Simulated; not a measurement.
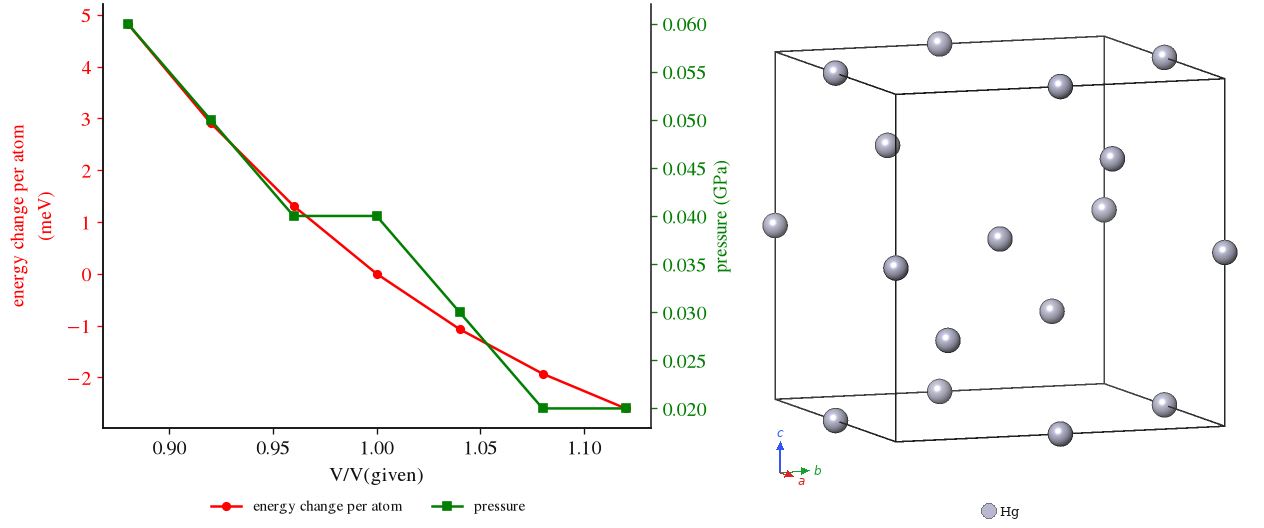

The plot gives the computed energy change per atom and pressure against V/V(given) for Hg, space group Fd-3m (No. 227). The conventional cell is drawn beside the plot.

Cell as given: a = 7.226 Å, b = 7.226 Å, c = 7.226 Å, α = 60.00°, β = 60.00°, γ = 60.00°; 2 atoms.

Calculation: plane-wave DFT, scalar-relativistic PAW made under PBE with cores redone for the functional, no dispersion; the given relaxed cell is scaled uniformly, energy at zero smearing counts from the unscaled cell, pressure at the given Fermi-Dirac smearing is positive in compression. Level: RPBE, no spin polarisation.

- wave cutoff: 420 eV
- smearing width: 0.1 eV
- k mesh: 6×6×6

V(given) is 133.41 Å³/atom.

Read off the course of the energy change per atom.

Answer. It falls from 4.83 meV at V/V(given) 0.88 to −2.60 meV at 1.12.

Read off the course of the pressure.

Answer. It falls from 0.06 GPa at V/V(given) 0.88 to 0.02 GPa at 1.12.

Limits of the calculation: the volumes run don't bracket the minimum of the energy, so any equilibrium value is extrapolated.

The computed values:

```csv
V/V(given),energy change per atom (meV),pressure (GPa)
0.88,4.83,0.06
0.92,2.91,0.05
0.96,1.31,0.04
1.00,0.00,0.04
1.04,-1.07,0.03
1.08,-1.93,0.02
1.12,-2.60,0.02
```

Cost: 7 timed runs behind this (RPBE equation of state; inputs of 2 atoms) took 1.6 to 3.4 s of wall time each (median 2.3 s), on 2 threads (processor not recorded). The program was a development build.
